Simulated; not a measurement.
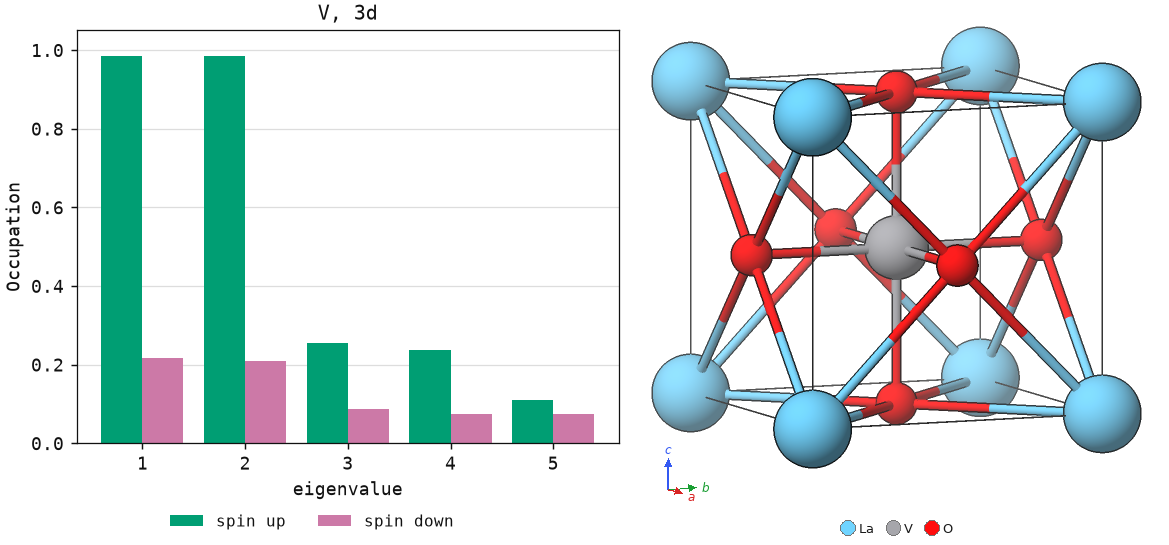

Describe the figure.

Eigenvalues of the local occupation matrix of the d shell (Löwdin-orthogonalised atomic projectors). The structure is drawn too. System: LaVO₃, space group Pm-3m (No. 221), 5 atoms in the cell, perovskite type. Level of theory: DFT PBEsol+U, scalar-relativistic, plane waves, PAW, Ueff = 6 eV on V d, spin-polarised, 5×5×5 k mesh.

Counting eigenvalues over 0.6 as filled, V has 2 filled d states (d²), 2 up and 0 down; the eigenvalues sum to 3.2. The small eigenvalues come from mixing with neighbours' orbitals.

Start of the run: ferromagnetic start, free, natural orbitals of the symmetric run filled by rank. Such runs often end in metastable states, so this need not be the lowest one. The occupations of the open shells lower the symmetry of the state.

Run time: the run behind this (5 atoms in its input) took 3 s of wall time on 4 threads of Intel Xeon 6975P-C (Granite Rapids), with a peak memory of 0.5 GiB. The host was shared with other jobs. The program was a development build.
